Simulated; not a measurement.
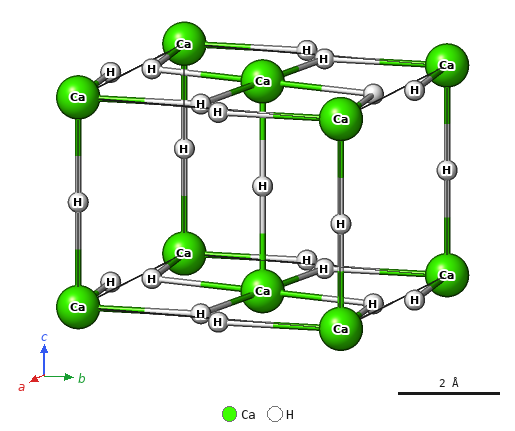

View slightly off an axis, drawn as a ball-and-stick model. The conventional unit cell is outlined; an atom on or near a face, edge or corner is repeated at each equivalent position. Cell: a = 5.63 Å, b = 5.63 Å, c = 4.26 Å, α = 90.00°, β = 90.00°, γ = 90.00°.

The structure was taken from a structure type filled with these elements by a generator (whether the compound takes this form wasn't checked). Earlier steps of the study may have refined or changed the cell and positions. It was run through an electronic-structure code as a DFT input.

> Caption:

Its composition is CaH₃. The atoms follow space group P4/mbm (No. 127); the Bravais lattice is primitive tetragonal. The cell comprises 2 formula units: 2 Ca, 6 H. Ca is coordinated by six H in a distorted octahedral arrangement at about 2.1 to 2.5 Å. Each H has two Ca at about 2.1 to 2.5 Å. The bonds build a three-dimensional framework.

Level of theory and settings: DFT PBE, scalar-relativistic, plane waves, PAW, a 420 eV plane-wave basis, an 8×8×10 k-point mesh, Gaussian smearing of 0.1 eV, no spin polarisation.

> What is the band gap, if any?

No gap: in this calculation bands cross the Fermi level.

> What are the atomic charges by Bader's partition?

Ca +1.30 e; H -0.74 to -0.28 e.

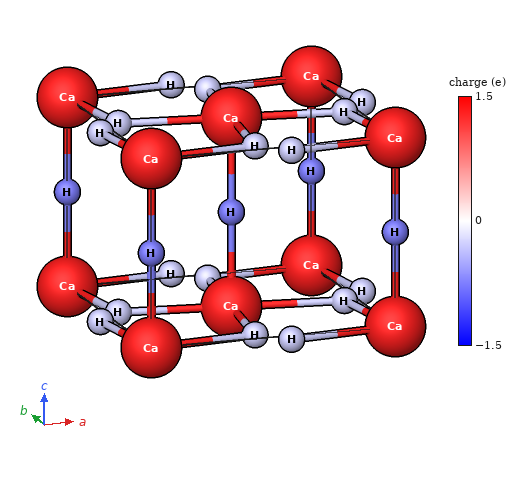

The atoms coloured by those charges. The run's cell of 8 atoms is drawn.

> Is the structure in equilibrium?

Yes. All forces vanish to within 0.01 eV/Å. The pressure is 0.0 GPa, close to zero.

Time and hardware: the PBE single point behind this (8 atoms in its input) took 1.8 min of wall time on one thread of Arm Neoverse V1, with a peak memory of 0.64 GiB. Launch command: `dft run input.yaml --threads 1 --pin off --max-ram 2048MiB --backend cpu --events-out ev --progress --plain --runs-dir out`. The host was shared, and the program was a development build.
